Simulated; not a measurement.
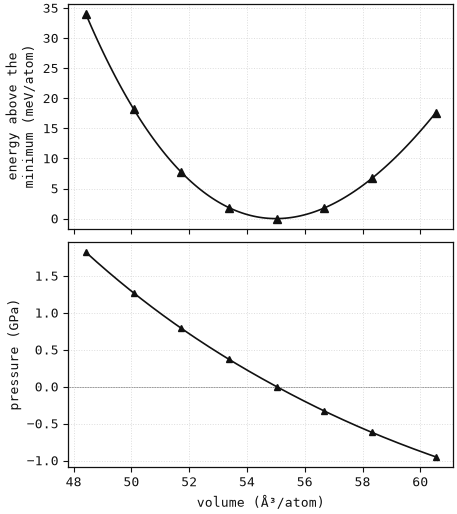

Calculation: third-order Birch-Murnaghan fit to density functional energies at scaled volumes of the given relaxed cell, shape and atoms relaxed at each volume (as far as symmetry leaves them free); energies count from the fitted minimum; plane waves with PAW datasets, Γ-centred k mesh. Level: PBE, no spin polarisation.

- wave cutoff: 420 eV
- k mesh: 12×12×4
- occupations: Gaussian
- smearing width: 0.1 eV

Structure:
```xyz
4
Lattice="4.2644 0.0000 0.0000 -2.1322 3.6930 0.0000 0.0000 0.0000 13.9768" Properties=species:S:1:pos:R:3 pbc="T T T"
Sr    0.0000    0.0000    0.0000
Sr    0.0000    2.4620    3.4942
Sr    0.0000    0.0000    6.9884
Sr    2.1322    1.2310   10.4826
```

Figure. Energy above the minimum and pressure against volume for Sr, space group P6_3/mmc (No. 194).

A third-order Birch–Murnaghan fit gives V0 = 55.00 Å³/atom, B0 = 11.6 GPa and B′ = 3.2. The energy above the minimum is 34.0 meV/atom at volume 48.425 Å³/atom and 17.6 meV/atom at 60.531 Å³/atom; the lowest computed point is at volume 55.028 Å³/atom (0.0 meV/atom). The pressure falls from 1.82 GPa at volume 48.425 Å³/atom to −0.95 GPa at 60.531 Å³/atom, and changes sign near 55.0 Å³/atom. The solid is metallic at every point.

Wall-clock times with 4 atoms in the input, where recorded: PBE fixed-volume relaxation (7 runs), 26 to 32 s each; PBE cell relaxation, 49 s. They ran on one thread of Intel Xeon at 2.7 GHz. Launch command: `dft run input.yaml --threads 1 --pin off --max-ram 2560MiB --backend cpu --events-out ev --progress --plain --runs-dir out`. This isn't a like-for-like benchmark. The hosts were shared, and the program was a development build.
